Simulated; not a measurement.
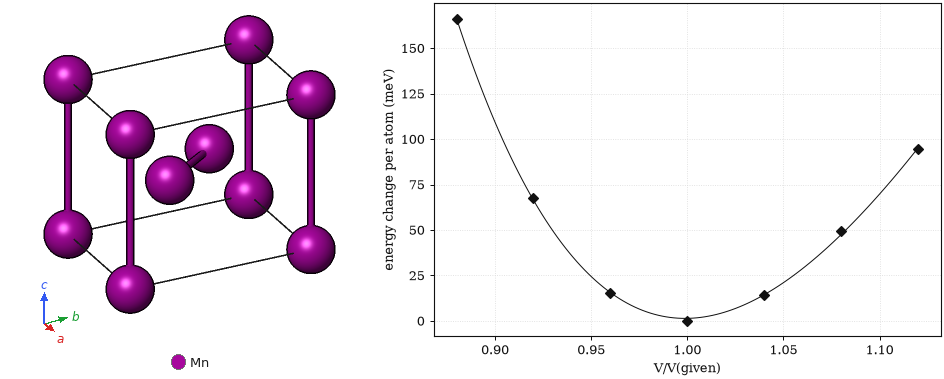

The figure shows the energy change per atom against V/V(given) for Mn, space group P6/mmm (No. 191). The conventional cell is drawn beside the plot.

Starting cell:
```cif
data_structure
_symmetry_space_group_name_H-M 'P 1'
_symmetry_Int_Tables_number 1
_cell_length_a 3.9021
_cell_length_b 3.9021
_cell_length_c 2.4529
_cell_angle_alpha 90.000
_cell_angle_beta 90.000
_cell_angle_gamma 120.000
_cell_volume 32.35
loop_
_atom_site_label
_atom_site_type_symbol
_atom_site_fract_x
_atom_site_fract_y
_atom_site_fract_z
_atom_site_occupancy
Mn1 Mn 0.00000 0.00000 0.00000 1
Mn2 Mn 0.33333 0.66667 0.50000 1
Mn3 Mn 0.66667 0.33333 0.50000 1
```

Method: plane-wave DFT, scalar-relativistic PAW made under PBE with cores redone for the functional, no dispersion; the given relaxed cell is scaled uniformly, energy at zero smearing counts from the unscaled cell, pressure at the given Fermi-Dirac smearing is positive in compression. Level: PBE, spin-polarised.

- wave cutoff: 420 eV
- smearing width: 0.05 eV
- k mesh: 11×11×14

V(given) is 10.78 Å³/atom.

From this curve and the settings, what does the calculation give for the pressure and largest site moment at the same points?

The pressure falls from 46.32 GPa at V/V(given) 0.88 to −17.39 GPa at 1.12, and changes sign near 1.00. The largest site moment rises from 0.00 μB at V/V(given) 0.88 to 1.82 μB at 1.12; the moment is lost at 0.88, 0.92, 0.96 and 1.00.

```tsv
V/V(given)	pressure (GPa)	largest site moment (μB)
0.88	46.32	0.00
0.92	27.40	0.00
0.96	12.16	0.00
1.00	-0.11	0.00
1.04	-9.82	0.28
1.08	-15.49	1.05
1.12	-17.39	1.82
```

Note: search for a lower magnetic state is off.

Timing: 7 timed runs behind this (PBE equation of state; inputs of 3 atoms) took 36 to 81 s of wall time each (median 64 s), on one thread of Intel Xeon Platinum 8259CL (Skylake/Cascade Lake). Launch command: `dft run input.yaml --threads 1 --pin off --max-ram 3584MiB --backend cpu --events-out ev --progress --plain --runs-dir out`. The hosts were shared with other jobs. The program was a development build.
